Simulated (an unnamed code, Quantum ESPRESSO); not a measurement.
# honeycomb GaN, layer by layer, part 4 of 7

Aim: screening, gap and ionisation potential of honeycomb GaN against the number of layers.

Quantum ESPRESSO 7.5; plane-wave DFT, PBE, PseudoDojo norm-conserving pseudopotentials; geometry by the unnamed code with PAW datasets.

So far. Step 6 (Potential by pp.x, 1 layer): The slope in the vacuum is 0.100 eV/Å for an applied 0.10 V/Å, as it should be. Step 7 (Band structure, 1 layer: no field): Along this path the valence top lies at K and the conduction bottom at Γ.

### Step 9. Geometry from the unnamed code, 2 layers

Level of this step: plane-wave DFT, PBE-D3(BJ), unnamed-code PAW (unnamed code).

System of this step: honeycomb GaN, 2 layers, AA' stacking. The cell holds 4 atoms: 2 N and 2 Ga. Its edges and angles: a = 3.210 Å, b = 3.210 Å, c = 20.300 Å, α = 90.0°, β = 90.0°, γ = 120.0°. It derives from GaN. Vacuum lies along c.

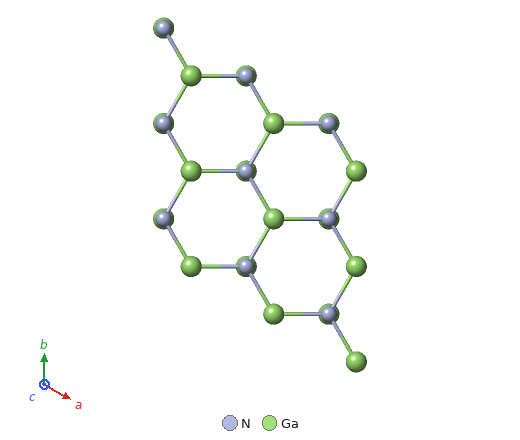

The cell of this step (nitrogen light blue, gallium green). 3×3×1 cells are drawn.

Contents of input.yaml:

```yaml
crystal:
  lattice:
    - [3.21, 0.0, 0.0]
    - [-1.605, 2.7799415461, 0.0]
    - [0.0, 0.0, 20.3]
  atoms:
    - { symbol: "N", position: [0.6666666667, 0.3333333333, 0.4187192118] }
    - { symbol: Ga, position: [0.3333333333, 0.6666666667, 0.4187192118] }
    - { symbol: "N", position: [0.3333333333, 0.6666666667, 0.5812807882] }
    - { symbol: Ga, position: [0.6666666667, 0.3333333333, 0.5812807882] }
kpoints:
  mp_grid: { grid: [12, 12, 1] }
hamiltonian:
  xc: pbe
  dispersion: d3bj
scf:
  occupations: { method: fermi_dirac, width: 0.05 }
  convergence: { dr2_threshold: 1.0e-08 }
efield:
  axis: 3
  dipole_correction: true
  ramp_position: 0.97
  ramp_width: 0.04
relax:
  f_tol: 0.01
  cell: { fix: [c, alpha, beta] }
output:
  write_potential: true
  write_density: true
  volumetric_format: npy
```

Launch:

```console
> dft run input.yaml --threads 4 --pin off --max-ram 8192MiB --backend cpu --events-out ev --progress --plain --runs-dir out
```

Numbers of over 12 decimals in the logs are rounded to 6 here.

Output:

```text
[...]
Crystal: 4 atoms, lattice volume = 181.149 Å³
Basis set: ecut = 420 eV, 3583 PW (Γ), exchange–correlation on 48×48×288 points (8 copies of the dense FFT grid, shifted against one another)
Bands: 22, of which v1, the nominal top of the filled ones, is band 18 counted from 1 (17 counted from 0)
Symmetry: 6 space group operations
k-points: 19 of 144 (time reversal used)
[...]
SCF iter   1: F=—  HF=-8335.057257 eV  |F-HF|=—  |Δ(HF+E_count)|=         —  Δρ=2.13e-3  dr2=2.83e-2  ethr=1.77e-3  p=-0.000 e·Å  D=-1.77e-4 V/Å  ΔV_dip=0.00 eV  dr2_dipole=6.38e-8  V_vac-E_F(+/−)=3.83/3.83 eV  ⟨swp⟩=6.2  Hψ=1959  notcnv=0
[...]
SCF iter   9: F=-8335.051853 eV  HF=-8335.051853 eV  |F-HF|=6.71e-10  |Δ(HF+E_count)|=   3.73e-8  Δρ=9.14e-7  dr2=1.78e-9  ethr=2.78e-11  p=-0.000 e·Å  D=-6.33e-6 V/Å  ΔV_dip=0.00 eV  dr2_dipole=2.51e-11  V_vac-E_F(+/−)=4.25/4.25 eV  ⟨swp⟩=8.1  Hψ=2777  notcnv=0
SCF 1 converged in 9 iterations: F = -8335.051853 eV  dr2 = 1.78e-9
[...]
relax step   1: F+E_penalty+E_count = -8335.05185311 eV  Δ(F+E_penalty+E_count) = +0.000e0 eV  max|allowed force component| = 2.135e-1 eV/Å  Δτ_max = 0.0000 Å  P = -0.143 GPa  Ω = 181.149 Å³  fix = [c, alpha, beta]  reactions: c -0.654 GPa  (9 SCF iters, accepted)
Crystal: 4 atoms, lattice volume = 181.259 Å³
[...]
SCF iter  10: F=-8335.142193 eV  HF=-8335.142193 eV  |F-HF|=1.82e-12  |Δ(HF+E_count)|=   3.34e-9  Δρ=5.20e-7  dr2=4.68e-10  ethr=2.78e-11  p=0.000 e·Å  D=4.25e-6 V/Å  ΔV_dip=-0.00 eV  dr2_dipole=1.81e-11  V_vac-E_F(+/−)=4.24/4.24 eV  ⟨swp⟩=7.9  Hψ=2565  notcnv=0
SCF 2 converged in 10 iterations: F = -8335.142193 eV  dr2 = 4.68e-10
relax step   2: F+E_penalty+E_count = -8335.14219273 eV  Δ(F+E_penalty+E_count) = -9.034e-2 eV  max|allowed force component| = 1.853e-1 eV/Å  Δτ_max = 0.1962 Å  P = +0.183 GPa  Ω = 181.259 Å³  energy of the carried Pulay correction = -8.155e-5 eV  fix = [c, alpha, beta]  reactions: c -0.633 GPa  (10 SCF iters, accepted)
Crystal: 4 atoms, lattice volume = 181.811 Å³
[...]
SCF iter  10: F=-8335.221442 eV  HF=-8335.221442 eV  |F-HF|=8.04e-10  |Δ(HF+E_count)|=   8.42e-9  Δρ=1.05e-6  dr2=2.40e-9  ethr=2.78e-11  p=0.000 e·Å  D=6.89e-6 V/Å  ΔV_dip=-0.00 eV  dr2_dipole=2.25e-10  V_vac-E_F(+/−)=4.14/4.14 eV  ⟨swp⟩=9.1  Hψ=2916  notcnv=0
SCF 3 converged in 10 iterations: F = -8335.221442 eV  dr2 = 2.40e-9
[...]
relax step   3: F+E_penalty+E_count = -8335.22144151 eV  Δ(F+E_penalty+E_count) = -7.925e-2 eV  max|allowed force component| = 1.372e-1 eV/Å  Δτ_max = 0.1942 Å  P = +0.958 GPa  Ω = 181.811 Å³  energy of the carried Pulay correction = -4.927e-4 eV  fix = [c, alpha, beta]  reactions: c -0.244 GPa  (10 SCF iters, accepted)
[...]
relax step   4: F+E_penalty+E_count = -8335.20980101 eV  Δ(F+E_penalty+E_count) = +1.164e-2 eV  max|allowed force component| = 3.713e-1 eV/Å  Δτ_max = 0.1968 Å  P = +0.498 GPa  Ω = 190.439 Å³  energy of the carried Pulay correction = -6.761e-3 eV  fix = [c, alpha, beta]  (10 SCF iters, rejected (line search))
[...]
relax step   5: F+E_penalty+E_count = -8335.20916019 eV  Δ(F+E_penalty+E_count) = +1.228e-2 eV  max|allowed force component| = 1.837e-1 eV/Å  Δτ_max = 0.0375 Å  P = -1.619 GPa  Ω = 190.539 Å³  energy of the carried Pulay correction = -6.832e-3 eV  fix = [c, alpha, beta]  (10 SCF iters, rejected (line search))
[...]
relax step   6: F+E_penalty+E_count = -8335.24893995 eV  Δ(F+E_penalty+E_count) = -2.750e-2 eV  max|allowed force component| = 8.866e-2 eV/Å  Δτ_max = 0.0463 Å  P = -0.034 GPa  Ω = 185.585 Å³  energy of the carried Pulay correction = -3.271e-3 eV  fix = [c, alpha, beta]  reactions: c -0.346 GPa  (8 SCF iters, accepted)
[...]
relax step   7: F+E_penalty+E_count = -8335.25683389 eV  Δ(F+E_penalty+E_count) = -7.894e-3 eV  max|allowed force component| = 6.462e-2 eV/Å  Δτ_max = 0.0580 Å  P = -0.033 GPa  Ω = 187.498 Å³  energy of the carried Pulay correction = -4.658e-3 eV  fix = [c, alpha, beta]  reactions: c -0.041 GPa  (9 SCF iters, accepted)
[...]
relax step   8: F+E_penalty+E_count = -8335.25761193 eV  Δ(F+E_penalty+E_count) = -7.780e-4 eV  max|allowed force component| = 9.386e-3 eV/Å  Δτ_max = 0.0104 Å  P = -0.010 GPa  Ω = 187.532 Å³  energy of the carried Pulay correction = -4.682e-3 eV  fix = [c, alpha, beta]  reactions: c -0.024 GPa  (8 SCF iters, accepted)
[...]
SCF iter   6: F=-8335.262999 eV  HF=-8335.262999 eV  |F-HF|=4.65e-7  |Δ(HF+E_count)|=   1.81e-6  Δρ=8.70e-7  dr2=1.03e-9  ethr=2.78e-11  p=0.000 e·Å  D=3.50e-6 V/Å  ΔV_dip=-0.00 eV  dr2_dipole=9.57e-11  V_vac-E_F(+/−)=4.24/4.24 eV  ⟨swp⟩=9.9  Hψ=3540  notcnv=0
SCF 9 converged in 6 iterations: F = -8335.262999 eV  dr2 = 1.03e-9
relax step   9: F+E_penalty+E_count = -8335.26299929 eV  Δ(F+E_penalty+E_count) = -5.387e-3 eV  max|allowed force component| = 9.308e-3 eV/Å  Δτ_max = 0.0000 Å  P = +0.030 GPa  Ω = 187.532 Å³  fix = [c, alpha, beta]  reactions: c +0.008 GPa  stress off target by 4.13e-2 GPa on what of the cell is left free  SCF on the basis re-selected at this cell (its energy is not comparable with the rows above)  (6 SCF iters)
[...]
SCF converged after 6 iterations
Free energy (F): -8335.262999 eV
[...]
Internal energy: -8335.262999 eV  (E = F + TS)
E sigma→0 (E₀):  -8335.262999 eV
Fermi energy:    -0.615787 eV
Dipole field:    D = -0.000010 V/Å  (p = -0.000010 e·Å, saw-weighted, corrected)
Work function:   Φ+ = 4.2432 eV   Φ− = 4.2430 eV
[...]
--- Forces (eV/Å), atoms counted from 1 ---
  atom   1  N     -0.00000000    -0.00000000     0.00334272
  atom   2  Ga     0.00000000     0.00000000    -0.00930498
  atom   3  N      0.00000000     0.00000000    -0.00332373
  atom   4  Ga    -0.00000000    -0.00000000     0.00929736
  max |Σ_I F_I| component: 1.14e-5 eV/Å
--- Stress (GPa, compression-positive) ---
        0.041266       0.000000      -0.000000
        0.000000       0.041266      -0.000000
       -0.000000      -0.000000       0.007899
  P = ⅓ Tr σ = 0.0301 GPa (0.301 kbar)
--- Band table (eV; the first three rows and the last of 19) ---
  k-point 0: bands = [... 14 lower, -2.6369, -2.6369, -2.0558, -2.0558, 0.3328, 1.9274, 3.0854, 3.3359]
  k-point 1: bands = [... 14 lower, -2.7918, -2.6444, -2.3385, -2.1666, 0.8312, 2.1978, 3.2512, 3.4779]
  k-point 2: bands = [... 14 lower, -3.7184, -3.1812, -2.4625, -2.1047, 1.6946, 2.6169, 3.7276, 3.8953]
  k-point 18: bands = [... 14 lower, -6.7534, -5.3961, -2.4060, -2.4060, 4.3290, 4.3290, 6.0463, 6.1669]
--- Relaxed structure (8 steps of the walk, 6 accepted, 1 SCFs on fresh bases) ---
[...]
cell:  # Å, volume = 187.5322 Å³
    - [3.266063, 0, 0]
    - [-1.633032, 2.82849362546, 0]
    - [0, 0, 20.3]
  atoms:
    - { symbol: N, position: [0.666667, 0.333333, 0.439694] }
    - { symbol: Ga, position: [0.333333, 0.666667, 0.443280] }
    - { symbol: N, position: [0.333333, 0.666667, 0.560306] }
    - { symbol: Ga, position: [0.666667, 0.333333, 0.556720] }
```

Wall time 19 s (4 threads of Arm Neoverse V1, shared host); peak memory 0.48 GiB.

The steps of the relaxation:

| step | energy less that of the first step (eV) | largest force component (eV/Å) | pressure (GPa) | volume (Å³) |
| --- | --- | --- | --- | --- |
| 1 | 0.0000 | 0.2135 | -0.14 | 181.15 |
| 2 | -0.0903 | 0.1853 | 0.18 | 181.26 |
| 3 | -0.1696 | 0.1372 | 0.96 | 181.81 |
| 4 | -0.1579 | 0.3713 | 0.50 | 190.44 |
| 5 | -0.1573 | 0.1837 | -1.62 | 190.54 |
| 6 | -0.1971 | 0.0887 | -0.03 | 185.59 |
| 7 | -0.2050 | 0.0646 | -0.03 | 187.50 |
| 8 | -0.2058 | 0.0094 | -0.01 | 187.53 |
| 9* | -0.2111 | 0.0093 | 0.03 | 187.53 |

Relaxation steps marked * repeat the geometry before them on a plane-wave basis chosen anew for their cell, so energy and pressure can jump there. Relaxation steps 4, 5 were tried and not accepted.

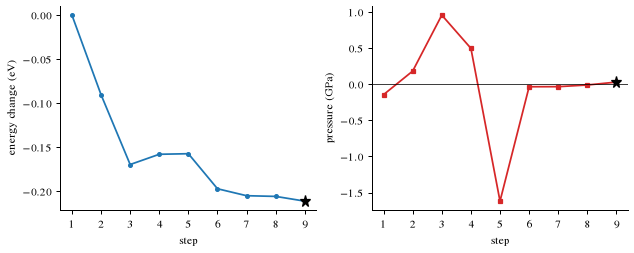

Energy and pressure along the relaxation. Stars mark steps on a basis chosen anew.

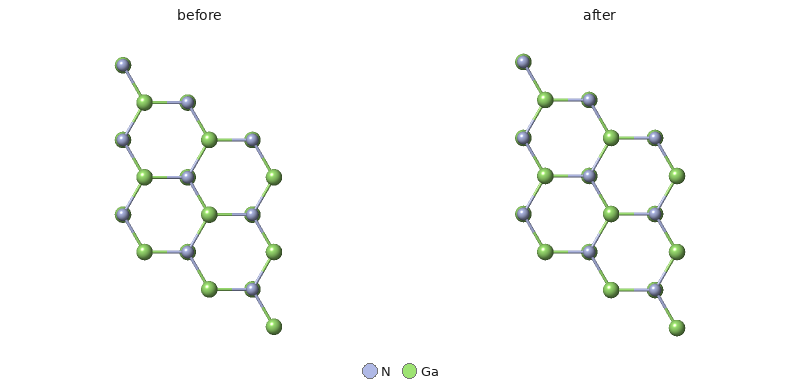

Before and after, at one scale.

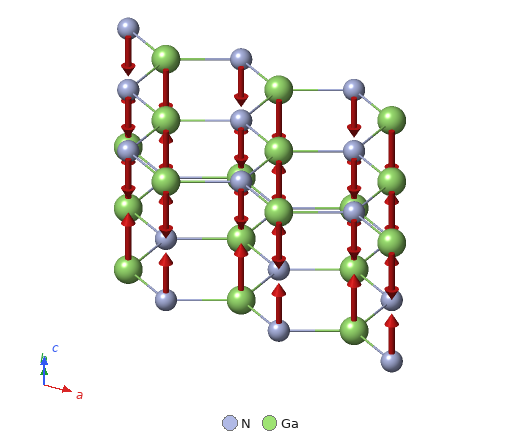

Displacements in the relaxation, exaggerated, measured against the changing cell; the longest in the cell stands for 0.50 Å. 3×3×1 cells are drawn.

| cell as run | before | after | change |
| --- | --- | --- | --- |
| a (Å) | 3.210 | 3.266 | +1.7 % |
| b (Å) | 3.210 | 3.266 | +1.7 % |

The atoms that moved most (Å, along periodic axes as changes of fractional coordinates times the final cell, across vacuum about the mean position):

| atom | dx | dy | dz | length |
| --- | --- | --- | --- | --- |
| Ga4 | 0.000 | 0.000 | -0.499 | 0.499 |
| Ga2 | 0.000 | 0.000 | 0.499 | 0.499 |
| N1 | 0.000 | 0.000 | 0.426 | 0.426 |
| N3 | 0.000 | 0.000 | -0.426 | 0.426 |

The relaxed structure:

```cif
data_structure
_symmetry_space_group_name_H-M 'P 1'
_symmetry_Int_Tables_number 1
_cell_length_a 3.2661
_cell_length_b 3.2661
_cell_length_c 20.3000
_cell_angle_alpha 90.000
_cell_angle_beta 90.000
_cell_angle_gamma 120.000
_cell_volume 187.53
loop_
_atom_site_label
_atom_site_type_symbol
_atom_site_fract_x
_atom_site_fract_y
_atom_site_fract_z
_atom_site_occupancy
N1 N 0.66667 0.33333 0.43969 1
Ga2 Ga 0.33333 0.66667 0.44328 1
N3 N 0.33333 0.66667 0.56031 1
Ga4 Ga 0.66667 0.33333 0.55672 1
```

Read from the output:

```
free energy                                                      : -8335.2630 eV
Fermi energy                                                     : -0.6158 eV
gap by band count                                                : 2.055 eV
dipole along the normal                                          : -1.05e-5 e·Å
vacuum level at the upper face over a Fermi level inside the gap : 4.243 eV
vacuum level at the lower face over a Fermi level inside the gap : 4.243 eV
```

### Step 10. Ground state, 2 layers: no field

Level of this step: plane-wave DFT, PBE, PseudoDojo norm-conserving pseudopotentials (Quantum ESPRESSO 7.5).

Contents of n2.f0.in:

```
&control
  prefix = 'n2.f0'
  outdir = './out'
  pseudo_dir = './pseudo'
  calculation = 'scf'
  tprnfor = .true.
  tefield = .true.
  dipfield = .true.
/
&system
  ibrav = 0
  nat = 4
  ntyp = 2
  ecutwfc = 72
  ecutrho = 288
  occupations = 'smearing'
  smearing = 'fd'
  degauss = 0.004
  edir = 3
  emaxpos = 0.97
  eopreg = 0.04
  eamp = 0.0
  nbnd = 22
/
&electrons
  conv_thr = 1e-09
  mixing_beta = 0.4
  electron_maxstep = 120
  mixing_mode = 'plain'
/
ATOMIC_SPECIES
  N   14.0070  N.dojo-sr-pbe-0.4.1-standard.upf
  Ga  69.7230  Ga.dojo-sr-pbe-0.4.1-standard.upf
CELL_PARAMETERS angstrom
  3.26606311212094 -0.00000000000000 0.00000000000000
  -1.63303155606047 2.82849362546000 -0.00000000000000
  0.00000000000000 0.00000000000000 20.30000000000000
ATOMIC_POSITIONS crystal
  N   0.666666666667 0.333333333333 0.439693754988
  Ga  0.333333333333 0.666666666667 0.443279977552
  N   0.333333333333 0.666666666667 0.560306364985
  Ga  0.666666666667 0.333333333333 0.556719902475
K_POINTS automatic
  12 12 1 0 0 0
```

Launch:

```console
> OMP_NUM_THREADS=1 mpirun -n 4 pw.x -nk 4 -in n2.f0.in > n2.f0.out
```

Output:

```text
[banner, memory and clock lines left out]
Program PWSCF v.7.5 starts
[...]
number of electrons       =        36.00
     number of Kohn-Sham states=           22
     kinetic-energy cutoff     =      72.0000  Ry
     charge density cutoff     =     288.0000  Ry
[...]
number of k points=    74  Fermi-Dirac smearing, width (Ry)=  0.0040
[...]
Dense  grid:   104463 G-vectors     FFT dimensions: (  36,  36, 216)
[...]
negative rho (up, down):  7.226E-05 0.000E+00
[...]
Starting wfcs are   26 randomized atomic wfcs
[...]
negative rho (up, down):  2.925E-05 0.000E+00
[...]
estimated scf accuracy    <       1.27759957 Ry
[...]
negative rho (up, down):  1.646E-05 0.000E+00
[...]
estimated scf accuracy    <       0.06701101 Ry
[...]
negative rho (up, down):  1.958E-06 0.000E+00
[...]
estimated scf accuracy    <       0.01227673 Ry
[...]
estimated scf accuracy    <       0.00221529 Ry
[...]
negative rho (up, down):  4.604E-08 0.000E+00
[...]
estimated scf accuracy    <       0.00057456 Ry
[...]
estimated scf accuracy    <       0.00003178 Ry
[...]
estimated scf accuracy    <       0.00000338 Ry
[...]
estimated scf accuracy    <       0.00000092 Ry
[...]
estimated scf accuracy    <       0.00000011 Ry
[...]
estimated scf accuracy    <          6.7E-09 Ry
[...]
Total length         36.8270 bohr
[...]
estimated scf accuracy    <          1.8E-09 Ry
[...]
Computed dipole along edir(3) :
        Dipole               -0.0000 Ry au,         -0.0000 Debye
        Dipole field         -0.0000 Ry au,
        Potential amp.        0.0000 Ry
        Total length         36.8270 bohr
[...]
the Fermi energy is    -0.3654 ev
!    total energy              =    -347.43275244 Ry
     estimated scf accuracy    <          4.4E-10 Ry
     smearing contrib. (-TS)   =      -0.00000000 Ry
     internal energy E=F+TS    =    -347.43275244 Ry
[...]
one-electron contribution =   -2069.99428725 Ry
     hartree contribution      =    1053.76558878 Ry
     xc contribution           =     -96.14382175 Ry
     ewald contribution        =     764.93976779 Ry
     electric field correction =       0.00000000 Ry
     convergence has been achieved in  12 iterations
[...]
Total force =     0.004669     Total SCF correction =     0.000014
[...]
```

Numbers from this step:

| Item | Value |
| --- | --- |
| free energy | -4727.0634 eV |
| Fermi energy | -0.3654 eV |
| dipole along the normal | 0 e·Å |
| valence top, on the run's zero | -1.493 eV |
| conduction bottom, on the run's zero | 0.5866 eV |
| gap by band count | 2.080 eV |

### Step 11. Electrostatic potential, 2 layers

Contents of n2.f0.pot.in:

```
&inputpp
  prefix = 'n2.f0'
  outdir = './out'
  filplot = 'n2.f0.pot.dat'
  plot_num = 11
/
```

Launch:

```console
> OMP_NUM_THREADS=1 mpirun -n 4 pp.x -in n2.f0.pot.in > n2.f0.pot.out
```

This step gave:

| Item | Value |
| --- | --- |
| slope of the potential above | 4.66e-5 eV/Å |
| upper vacuum line continued to the top atoms, over the valence top | 5.354 eV |
| slope of the potential below | -4.09e-5 eV/Å |
| lower vacuum line continued to the bottom atoms, over the valence top | 5.354 eV |
| vacuum level at the upper face over the valence top of the mesh | 5.354 eV |
| vacuum level at the lower face over the valence top of the mesh | 5.354 eV |

### Step 12. Self-consistent run, 2 layers: field 0.1 V/Å

n2.f1.in is the input of step 10 with these lines changed:

```diff
@@ -1,3 +1,3 @@
 &control
-  prefix = 'n2.f0'
+  prefix = 'n2.f1'
   outdir = './out'
@@ -21,3 +21,3 @@
   eopreg = 0.04
-  eamp = 0.0
+  eamp = 0.00194469
   nbnd = 22
@@ -29,2 +29,3 @@
   mixing_mode = 'plain'
+  startingpot = 'file'
 /
```

Launch:

```console
> cp -r out/n2.f0.save out/n2.f1.save
> OMP_NUM_THREADS=1 mpirun -n 4 pw.x -nk 4 -in n2.f1.in > n2.f1.out
```

Output:

```text
[banner, memory and clock lines left out]
Program PWSCF v.7.5 starts
[...]
number of electrons       =        36.00
     number of Kohn-Sham states=           22
     kinetic-energy cutoff     =      72.0000  Ry
     charge density cutoff     =     288.0000  Ry
[...]
number of k points=    74  Fermi-Dirac smearing, width (Ry)=  0.0040
[...]
Dense  grid:   104463 G-vectors     FFT dimensions: (  36,  36, 216)
     The initial density is read from file :
[...]
Starting wfcs are   26 randomized atomic wfcs
[...]
estimated scf accuracy    <       0.00185415 Ry
[...]
estimated scf accuracy    <       0.00281242 Ry
[...]
estimated scf accuracy    <       0.00000221 Ry
[...]
estimated scf accuracy    <       0.00000187 Ry
[...]
estimated scf accuracy    <       0.00000035 Ry
[...]
estimated scf accuracy    <          9.4E-09 Ry
[...]
estimated scf accuracy    <       0.00000001 Ry
[...]
Computed dipole along edir(3) :
        Dipole                0.0443 Ry au,          0.1126 Debye
        Dipole field          0.0004 Ry au,
        E field amplitude [Ha a.u.]:  1.9447E-03
        Potential amp.        0.1108 Ry
        Total length         36.8270 bohr
[...]
the Fermi energy is    -0.3479 ev
!    total energy              =    -347.43283867 Ry
     estimated scf accuracy    <          2.5E-10 Ry
     smearing contrib. (-TS)   =      -0.00000000 Ry
     internal energy E=F+TS    =    -347.43283867 Ry
[...]
one-electron contribution =   -2069.99257136 Ry
     hartree contribution      =    1053.76389260 Ry
     xc contribution           =     -96.14377487 Ry
     ewald contribution        =     764.93976779 Ry
     electric field correction =      -0.00015283 Ry
     convergence has been achieved in   8 iterations
[...]
Total force =     0.005606     Total SCF correction =     0.000069
[...]
```

Read from the output:

| Item | Value |
| --- | --- |
| free energy | -4727.0646 eV |
| Fermi energy | -0.3479 eV |
| dipole along the normal | 0.02344 e·Å |
| valence top, on the run's zero | -1.478 eV |
| conduction bottom, on the run's zero | 0.6005 eV |
| gap by band count | 2.079 eV |

### Step 13. Electrostatic potential, 2 layers

Contents of n2.f1.pot.in:

```
&inputpp
  prefix = 'n2.f1'
  outdir = './out'
  filplot = 'n2.f1.pot.dat'
  plot_num = 11
/
```

Launch:

```console
> OMP_NUM_THREADS=1 mpirun -n 4 pp.x -in n2.f1.pot.in > n2.f1.pot.out
```

Read from the output:

```
slope of the potential above                                          : 0.1000 eV/Å
upper vacuum line continued to the top atoms, over the valence top    : 5.248 eV
slope of the potential below                                          : 0.09995 eV/Å
lower vacuum line continued to the bottom atoms, over the valence top : 5.462 eV
```

The slope in the vacuum is 0.100 eV/Å for an applied 0.10 V/Å, as it should be.

(Part 4 of 7 ends here.)

[Logs are printed without paths, hosts, clocks, repeated set-up lines and the standing remarks that a program may print on its own settings, such as how far it seeks lower states.]

[Hosts, paths, dates, database ids (printed as entryN), source tags and the programs' standing remarks are cut or masked in the printed files.]

[Maps of the electrostatic potential energy from the unnamed code leave out the sawtooth potential of an applied field or a dipole correction, so their vacuum need not be flat; planar profiles and work functions include it.]
